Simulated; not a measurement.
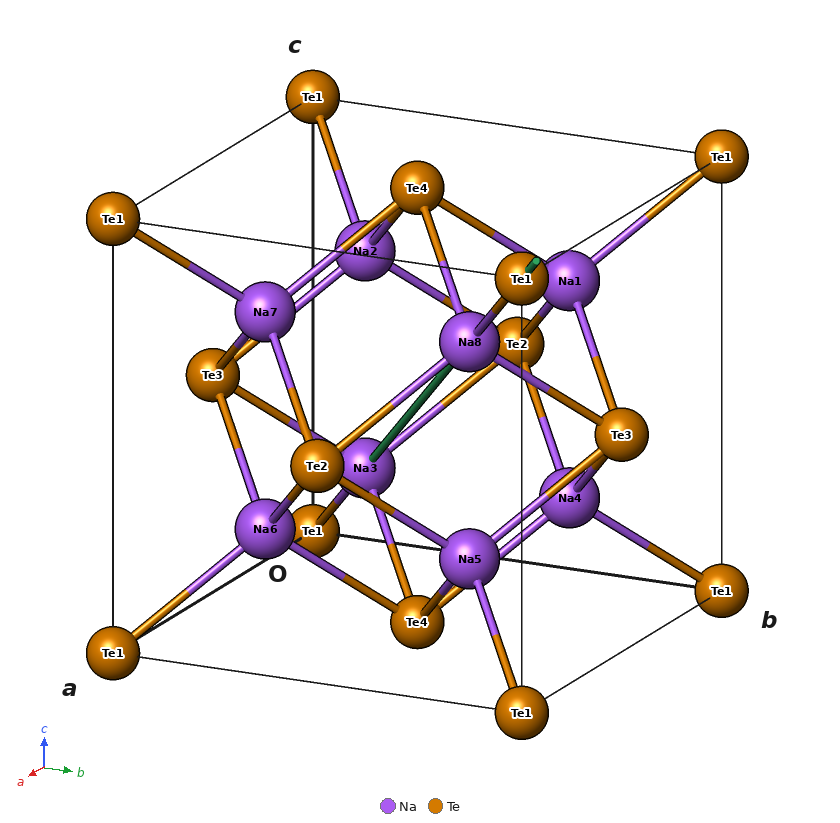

For Na₂Te, the input geometry of an electronic-structure calculation (not necessarily at equilibrium); the starting structure was generated, so it need not be a known form of this composition: the coloured rod is the axis of a symmetry operation of the crystal. The drawing is computed from the coordinates (standard cell, symmetry found to 0.002 Å).

a = 7.250 Å, b = 7.250 Å, c = 7.250 Å, α = 90.00°, β = 90.00°, γ = 90.00°.

```json
{"atom": "Na1", "x": "0.2500", "y": "0.7500", "z": "0.7500"}
{"atom": "Na2", "x": "0.2500", "y": "0.2500", "z": "0.7500"}
{"atom": "Te1", "x": "0.0000", "y": "0.0000", "z": "0.0000"}
{"atom": "Na3", "x": "0.2500", "y": "0.2500", "z": "0.2500"}
{"atom": "Na4", "x": "0.2500", "y": "0.7500", "z": "0.2500"}
{"atom": "Te2", "x": "0.0000", "y": "0.5000", "z": "0.5000"}
{"atom": "Na5", "x": "0.7500", "y": "0.7500", "z": "0.2500"}
{"atom": "Na6", "x": "0.7500", "y": "0.2500", "z": "0.2500"}
{"atom": "Te3", "x": "0.5000", "y": "0.0000", "z": "0.5000"}
{"atom": "Na7", "x": "0.7500", "y": "0.2500", "z": "0.7500"}
{"atom": "Na8", "x": "0.7500", "y": "0.7500", "z": "0.7500"}
{"atom": "Te4", "x": "0.5000", "y": "0.5000", "z": "0.0000"}
```

Take the operation x, y, z → z, x, y.

### What kind of operation is it, and where does it lie?

It is a 3-fold rotation, about the line along [1 1 1] through (1/2, 1/2, 1/2).

### Onto which atom does it carry each atom (up to whole multiples of a, b and c)?

Na1 → Na7, Na2 → Na6, Te1 → Te1, Na3 → Na3, Na4 → Na2, Te2 → Te3, Na5 → Na1, Na6 → Na4, Te3 → Te4, Na7 → Na5, Na8 → Na8, Te4 → Te2.

Timing: the PBEsol single point behind this (3 atoms in its input) took 1.5 s of wall time on 4 threads (processor not recorded). The program was a development build.
